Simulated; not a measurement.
The coordinates of a crystal:

```
Th Si
1.0
     4.12876    0.00280    0.00201
    -2.06195    3.65115    0.01093
     0.00203    0.01392    4.15397
Th Si
1 2
Direct
  0.00000 0.00000 0.00164
  0.34434 0.68287 0.50504
  0.67149 0.33663 0.49332
```

Question: Describe what this structure looks like.

Answer: The compound is ThSi₂. The atoms as placed leave only P1. It is a distorted form of a primitive hexagonal structure, space group P6/mmm (No. 191) within 0.25 Å: AlB₂ type. The cell comprises 1 formula unit: 1 Th, 2 Si. Th is coordinated by twelve Si at 3.14 to 3.27 Å. About every Si there are six Th and three Si (3.14 to 3.27 Å to Th, 2.39 to 2.42 Å to Si). The bonds build a three-dimensional framework.

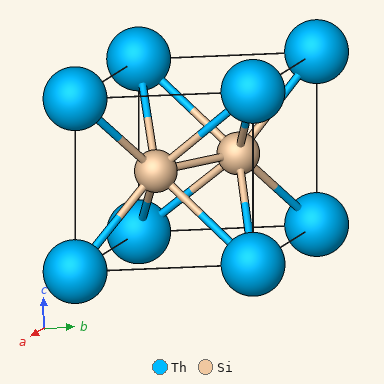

Ball-and-stick drawing of the structure, looking slightly off an axis. One unit cell is framed, with atoms on its boundary repeated.

Provenance: a structure type known for this compound. The cell was then strained or its atoms displaced on purpose. It was the input of a calculation with the program.

A run of the PBE single point behind this (3 atoms in its input) took 26 s of wall time on 2 threads (processor not recorded). The command was `dft run input.yaml --threads 2 --pin off --max-ram 2662MiB --backend cpu --events-out ev --progress --plain --runs-dir out`. The program was a development build.
